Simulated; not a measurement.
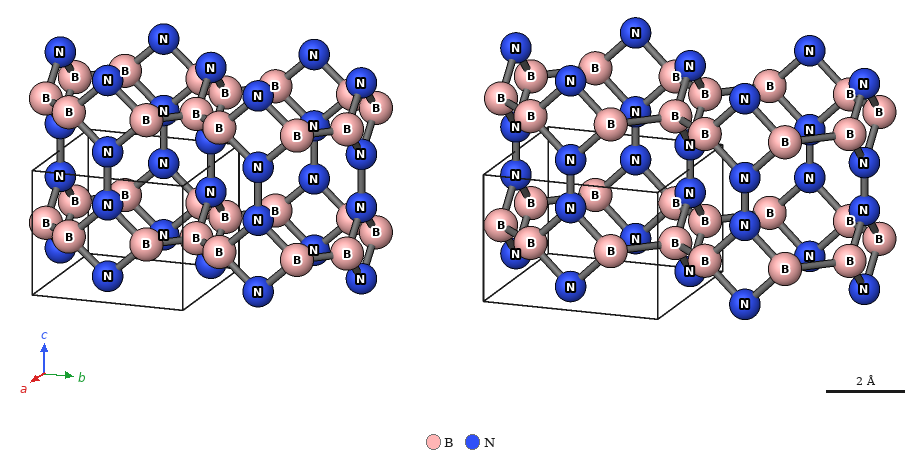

Two geometries of solid BN (a generated structure, set up in P4/mmm) (coarse preliminary run), drawn at one scale. One is the start of a relaxation, the other its converged end. A ball-and-stick model of the cell of the calculation, repeated 1 × 2 × 2 with one cell outlined, seen slightly off an axis.

These are results of an electronic-structure code, DFT PBE, scalar-relativistic, plane waves, PAW, not measurements. (plane-wave cutoff 420 eV; k-point mesh 4 × 4 × 6; occupations gaussian; smearing width 0.1 eV; no spin polarisation; cell and atoms relaxed; force threshold 0.04 eV/Å; at most 70 steps)

### Which of the two is the end point?

The right one is the relaxed one. After 8 accepted moves (10 points after the start) the energy has fallen by 1076 meV per atom. Largest force component: 12 eV/Å at the start, 0.0076 eV/Å at the end. The pressure goes from 82.91 to −0.08 GPa. The SCF was repeated twice at an unchanged geometry on a basis and grid sized afresh for the cell, which shifted the energy by 46.6 meV per atom at most. The largest moves relative to the cell, 0.13 Å, are those of B atoms. By element the largest moves are B 0.13 Å, N 0.08 Å. The volume changes by +36.6 %, with a = b 4.122 → 4.771 Å (+15.8 %), c 3.318 → 3.383 Å (+2.0 %). Some distances before and after: B–B 1.997 → 2.573 Å, B–B 1.412 → 1.820 Å, N–N 1.411 → 1.276 Å, B–N 1.428 → 1.522 Å. Among the angles between lasting bonds that change: B–N–B 96.2° → 92.4°, N–B–N 83.8° → 87.6°. The space group stays P4/mmm (No. 123). Cost: 80 s on 1 thread of Intel(R) Xeon(R) Processor @ 2.50GHz (Skylake/Cascade Lake) (shared host), peak memory 0.36 GiB.

Limits of the set-up: the k-point mesh may be coarse for a cell with partly filled bands.
